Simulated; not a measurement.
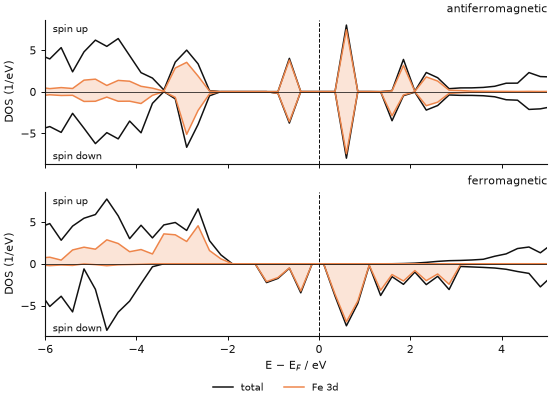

Spin-resolved densities of states of LiFePO4, space group P1, 14 atoms in the cell, in two magnetic states on the same cell (spin down negative; each from its own Fermi level). Level of theory: DFT with r2SCAN, PAW plane waves, spin-polarised, 4×4×3 k mesh, 500 eV cutoff, Gaussian smearing of 0.016 eV.

**How does the magnetic order change the electronic structure?**

Antiferromagnetic: net moment 0.0 μB, local moments 7.8 μB in all, gap 1.10 eV; ferromagnetic: net moment 8.0 μB, local moments 8.1 μB in all, gap 0.76 eV.

**Which of these states is lowest in energy?**

The two lowest lie within 3 meV an atom, the ferromagnetic one lower, which is too close to call at this level.

Time and hardware: of two timed runs behind this (inputs of 14 atoms), the shorter took 2.2 min of wall time and the longer 2.8 min, on 2 threads (processor not recorded). The program was a development build.
